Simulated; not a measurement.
# What a change does: single-point calculation on MoS

System: MoS (P6₃/mmc, 4 atoms in the cell).
Method of run 1: DFT PBEsol+U, scalar-relativistic, plane waves, PAW, Ueff = 1 eV on Mo d, spin-polarised.

The structure was built on a prototype by a generator; it need not be a known phase. Text and figures count atoms from 1; the logs count them from 0 in places.

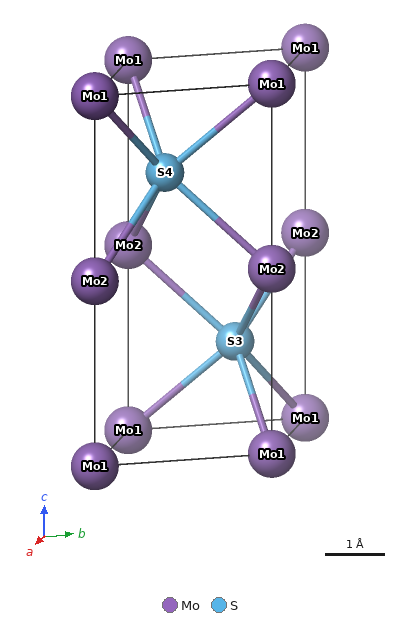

**Figure 1.** The structure as given in the input (ball-and-stick view of the cell of the calculation, seen slightly off an axis; atoms are numbered from 1 in the order of the input). An atom can appear more than once, as a periodic image. Near neighbours in the periodic cell (some may lie outside the picture): Mo has 6 S at 2.44 Å; S has 6 Mo at 2.44 Å.

### Input, run 1
```yaml
crystal:
  lattice:
    - [3.190387841, 0.0, 0.0]
    - [-1.5951939205, 2.7629569182, 0.0]
    - [0.0, 0.0, 6.4037196669]
  atoms:
    - { symbol: Mo, position: [0.0, 0.0, 0.0], spin: 3.5 }
    - { symbol: Mo, position: [0.0, 0.0, 0.5], spin: 3.5 }
    - { symbol: S, position: [0.3333333333, 0.6666666667, 0.25] }
    - { symbol: S, position: [0.6666666667, 0.3333333333, 0.75] }
basis:
  ecutwfc: 420
kpoints:
  mp_grid: { grid: [18, 18, 8] }
hamiltonian:
  xc: pbesol
  hubbard: { sites: [{ species: Mo, l: d, u_eff: 1.0 }] }
scf:
  occupations: { method: gaussian, width: 0.05 }
output:
  forces: true
  stress: true
  eigenvalues: true
  populations: true
magnetization:
  spin_polarized: true
```

Command:
```bash
dft run input.yaml --threads 1 --pin off --max-ram 2560MiB --backend cpu --events-out ev --progress --plain --runs-dir out
```

Hardware: 1 thread of Intel Xeon @ 2.50GHz (Skylake/Cascade Lake), 189 GiB of memory available, shared host.

### Output, shortened to warnings, some set-up lines, iterations and results (run 1)
```
WARN: the starting moments were not kept: the SCF closed with an absolute magnetisation of 1.1e-5 μB, where they sum to 7 μB in size (2 sites). That is at most 0.1 of that sum. Measured as dr2_m measures the in/out step, that magnetisation stands 2.5e-11 eV from none, at or under the dr2_threshold of 1.0e-7 eV: it is no larger than a step whose dr2_m would equal this threshold. The system may …
Basis set: ecut = 420 eV, 1113 PW (Γ), exchange–correlation on 48×48×90 points (8 copies of the dense FFT grid, shifted against one another)
Symmetry: 24 space group operations
k-points: 185 of 2592
Initial density: superposition of atomic densities (chi_scale 0.1, normalization cell)
[...]
SCF iter   1: F=—  HF=-11562.658120 eV  |F-HF|=—  |Δ(HF+E_count)|=         —  Δρ=1.31e-1 (↑1.31e-1 ↓8.07e-2)  dr2=4.68e0  dr2_m=5.39e0  M=2.893 μB ∫|m|=2.989 μB  β_m=0.30  …
SCF iter   2: F=—  HF=-11562.838793 eV  |F-HF|=—  |Δ(HF+E_count)|=   1.81e-1  Δρ=9.34e-2 (↑9.34e-2 ↓6.34e-2)  dr2=1.75e0  dr2_m=2.98e0  M=2.551 μB ∫|m|=2.658 μB  β_m=0.30  …
SCF iter   3: F=—  HF=-11562.982900 eV  |F-HF|=—  |Δ(HF+E_count)|=   1.44e-1  Δρ=5.84e-2 (↑5.35e-2 ↓5.84e-2)  dr2=8.16e-2  dr2_m=1.59e0  M=2.304 μB ∫|m|=2.426 μB  β_m=0.30  …
SCF iter   4: F=—  HF=-11563.371056 eV  |F-HF|=—  |Δ(HF+E_count)|=   3.88e-1  Δρ=4.93e-2 (↑4.93e-2 ↓4.32e-2)  dr2=6.53e-2  dr2_m=1.10e0  M=1.881 μB ∫|m|=1.998 μB  β_m=0.30  …
SCF iter   5: F=—  HF=-11563.623177 eV  |F-HF|=—  |Δ(HF+E_count)|=   2.52e-1  Δρ=3.61e-2 (↑3.58e-2 ↓3.61e-2)  dr2=1.89e-3  dr2_m=6.67e-1  M=1.658 μB ∫|m|=1.758 μB  β_m=0.30  …
[... 8 lines ...]
SCF iter  14: F=—  HF=-11564.231065 eV  |F-HF|=—  |Δ(HF+E_count)|=   5.32e-6  Δρ=1.72e-5 (↑1.72e-5 ↓1.58e-5)  dr2=2.76e-7  dr2_m=8.63e-8  M=0.001 μB ∫|m|=0.001 μB  β_m=0.99  …
SCF iter  15: F=-11564.231066 eV  HF=-11564.231066 eV  |F-HF|=5.62e-9  |Δ(HF+E_count)|=   1.47e-7  Δρ=5.00e-6 (↑5.00e-6 ↓3.22e-6)  dr2=1.78e-8  dr2_m=5.65e-9  M=-0.000 μB …
SCF iter  16: F=-11564.231066 eV  HF=-11564.231066 eV  |F-HF|=6.11e-10  |Δ(HF+E_count)|=   8.95e-9  Δρ=1.04e-6 (↑9.25e-7 ↓1.04e-6)  dr2=1.10e-10  dr2_m=4.61e-10  M=-0.000 μB …
SCF iter  17: F=-11564.231066 eV  HF=-11564.231066 eV  |F-HF|=1.82e-11  |Δ(HF+E_count)|=   1.03e-9  Δρ=1.94e-7 (↑1.57e-7 ↓1.94e-7)  dr2=2.39e-12  dr2_m=1.53e-11  M=0.000 μB …
SCF 1 converged in 17 iterations: F = -11564.231066 eV  dr2 = 2.39e-12
an SCF from ferromagnetic starting moments (5.00, 5.00, 0.00, 0.00 Bohr magnetons, atom by atom) cannot be judged, so that it is not known whether that order lies lower: memory limit exceeded: the `scf loop` phase needs 2.78 GiB against the run's memory maximum of 2.50 GiB. To set out from that …
WARN: the starting moments were not kept: the SCF closed with an absolute magnetisation of 1.1e-5 μB, where they sum to 7 μB in size (2 sites). That is at most 0.1 of that sum. Measured as dr2_m measures the in/out step, that magnetisation stands 2.5e-11 eV from none, at or under the dr2_threshold …
SCF converged after 17 iterations
Magnetization: 0.0000 μB (20.0000 up, 20.0000 down)
Absolute magnetization: 0.0000 μB (∫|ρ↑−ρ↓|, with the PAW one-centre terms)
Spin contamination: 0.0000 ħ² per cell (⟨S²⟩ above its minimum at these occupations)
Per-site moments (μB) at R_I (Å): [(4.227574009453762e-6, 1.0066888861632526), (4.227574009444083e-6, 1.0066888861632526), (-1.5219768662783082e-7, 1.0066888861632526), (-1.5219768664461086e-7, 1.0066888861632526)]
Free energy (F): -11564.231066 eV
[...]
```

For run 2 the input was changed thus:
```diff
-    - { symbol: Mo, position: [0.0, 0.0, 0.0], spin: 3.5 }
-    - { symbol: Mo, position: [0.0, 0.0, 0.5], spin: 3.5 }
+    - { symbol: Mo, position: [0.0, 0.0, 0.0] }
+    - { symbol: Mo, position: [0.0, 0.0, 0.5] }
-  hubbard: { sites: [{ species: Mo, l: d, u_eff: 1.0 }] }
+  hubbard: { sites: [{ species: Mo, l: d, u_eff: 4.0 }] }
-  populations: true
-magnetization:
-  spin_polarized: true
```

Predict how the results change.

The total energies belong to different models, so their difference says nothing on which is more stable or more accurate. The pressure goes from 0.00 to 3.12 GPa. The SCF takes 8 iterations against 17. On the same kind of shared host run 2 took about 0.31 times as long.

### Output, shortened to warnings, some set-up lines, iterations and results (run 2)
```
Basis set: ecut = 420 eV, 1113 PW (Γ), exchange–correlation on 48×48×90 points (8 copies of the dense FFT grid, shifted against one another)
Symmetry: 24 space group operations
k-points: 185 of 2592
Initial density: superposition of atomic densities (chi_scale 0.1, normalization cell, long waves of neutral atoms under a Hubbard term (reshape's long-wave potential 0.00 eV rms, cloud 2.59 Å wide))
[...]
SCF iter   1: F=—  HF=-11557.439060 eV  |F-HF|=—  |Δ(HF+E_count)|=         —  Δρ=6.57e-2  dr2=2.92e0  ethr=3.10e-3  ⟨swp⟩=5.6  Hψ=20705  notcnv=0
SCF iter   2: F=—  HF=-11557.008885 eV  |F-HF|=—  |Δ(HF+E_count)|=   4.30e-1  Δρ=3.14e-2  dr2=3.56e-1  ethr=3.10e-3  ⟨swp⟩=3.0  Hψ=9826  notcnv=0  defer=55
SCF iter   3: F=—  HF=-11557.211906 eV  |F-HF|=—  |Δ(HF+E_count)|=   2.03e-1  Δρ=1.48e-2  dr2=5.24e-2  ethr=8.90e-4  ⟨swp⟩=2.1  Hψ=6701  notcnv=0  defer=55
SCF iter   4: F=—  HF=-11557.293864 eV  |F-HF|=—  |Δ(HF+E_count)|=   8.20e-2  Δρ=4.53e-3  dr2=6.27e-3  ethr=1.31e-4  ⟨swp⟩=2.5  Hψ=9101  notcnv=0  defer=48
SCF iter   5: F=—  HF=-11557.297934 eV  |F-HF|=—  |Δ(HF+E_count)|=   4.07e-3  Δρ=9.28e-4  dr2=3.13e-4  ethr=1.57e-5  ⟨swp⟩=2.0  Hψ=6551  notcnv=0  defer=48
SCF iter   6: F=—  HF=-11557.297972 eV  |F-HF|=—  |Δ(HF+E_count)|=   3.81e-5  Δρ=2.38e-4  dr2=2.60e-5  ethr=7.82e-7  ⟨swp⟩=2.4  Hψ=7828  notcnv=0  defer=48
SCF iter   7: F=—  HF=-11557.297975 eV  |F-HF|=—  |Δ(HF+E_count)|=   3.37e-6  Δρ=4.59e-5  dr2=8.52e-7  ethr=6.51e-8  ⟨swp⟩=2.7  Hψ=7585  notcnv=0  defer=48
SCF iter   8: F=-11557.297975 eV  HF=-11557.297975 eV  |F-HF|=6.90e-9  |Δ(HF+E_count)|=   6.12e-8  Δρ=8.45e-6  dr2=2.86e-8  ethr=2.50e-10  ⟨swp⟩=6.6  Hψ=19751  notcnv=0
SCF 1 converged in 8 iterations: F = -11557.297975 eV  dr2 = 2.86e-8
SCF converged after 8 iterations
Free energy (F): -11557.297975 eV
Harris-Foulkes:  -11557.297975 eV  (|F-HF|=6.90e-9)
Internal energy: -11557.294247 eV  (E = F + TS)
E sigma→0 (E₀):  -11557.296111 eV
Entropy (-TS):   -0.003729 eV (-0.932 meV/atom)
Fermi energy:    18.003804 eV
--- Per-component energies (eV) ---
  E_band       = -100.776974
  E_kinetic    = 1112.657609
  E_local      = -1986.709086  (includes V_loc(G=0)·N_el)
  E_nonlocal   = 348.553891
  E_hartree    = 685.040187
  E_xc         = -562.282580
  E_vxc        = -638.803988  (∫ρ·V_xc dr)
  E_hubbard    = 8.791239  (on-site DFT+U / exact-exchange correction)
  E_vhub       = -4.434160  (the Hubbard potential's part of the band-sum identity)
  E_paw        = -7457.652447  (= ΣΔE_a)
  E_vpaw       = -302.123838  (= ΣTr[D̂ρ^β])
  E_aug_tail   = 0.000083  (compensation charges beyond the density's cutoff)
  E_ewald      = -3706.235641
  E_core_change = 0.542497  (= ΣΔE_core)
  E_smearing   = -0.003729  (= −TS)
  E_closure    = 0.000000  (closes the sum)
  Σ components = -11557.297975   (vs F -11557.297975, Δ=0.00e0)
--- Forces (eV/Å), atoms counted from 1 ---
  atom   1  Mo    -0.00000000    -0.00000000     0.00000000
  atom   2  Mo    -0.00000000    -0.00000000     0.00000000
  atom   3  S      0.00000000    -0.00000000     0.00000000
  atom   4  S      0.00000000     0.00000000     0.00000000
  max |Σ_I F_I| component: 1.39e-17 eV/Å
--- Stress (GPa, compression-positive) ---
        4.629155      -0.000000       0.000000
        0.000000       4.629155       0.000000
        0.000000       0.000000       0.115877
  P = ⅓ Tr σ = 3.1247 GPa (31.247 kbar)
Occupation matrices written to [file]
```

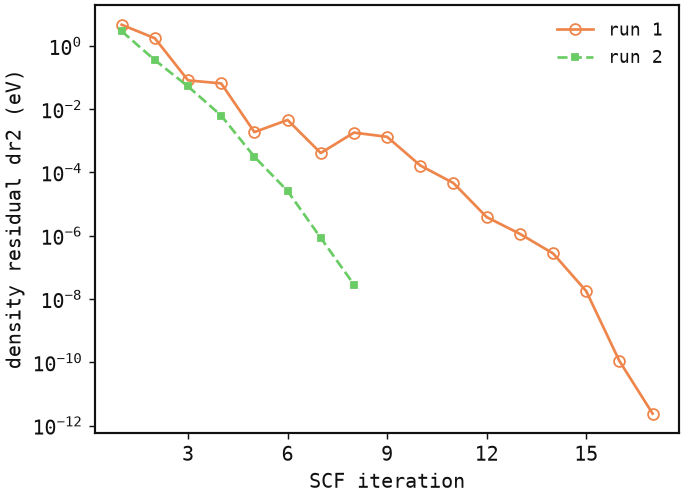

**Figure 2.** Convergence of the two runs: density residual dr2 against the SCF iteration. Run 1 takes 17 iterations in all, and run 2 takes 8.

### The two runs side by side

| quantity | run 1 | run 2 |
| --- | --- | --- |
| outcome | converged | converged |
| free energy per atom (eV) | −2891.0578 | −2889.3245 |
| energy per atom, smearing taken to zero (eV) | −2891.0571 | −2889.3240 |
| gap on the mesh (eV) | 0.00 | 0.00 |
| net moment of the cell (μB) | 0.00 | – |
| absolute moment of the cell (μB) | 0.00 | – |
| pressure (GPa) | 0.00 | 3.12 |
| largest force (eV/Å) | 0.000 | 0.000 |
| SCF iterations | 17 | 8 |
| irreducible k-points | 185 | 185 |
| plane waves at Γ | 1113 | 1113 |
| wall time (shared host) | 2.8 min | 52 s |

For run 1: The electronic state found may not be the lowest one. Warnings: starting moments were lost or changed.
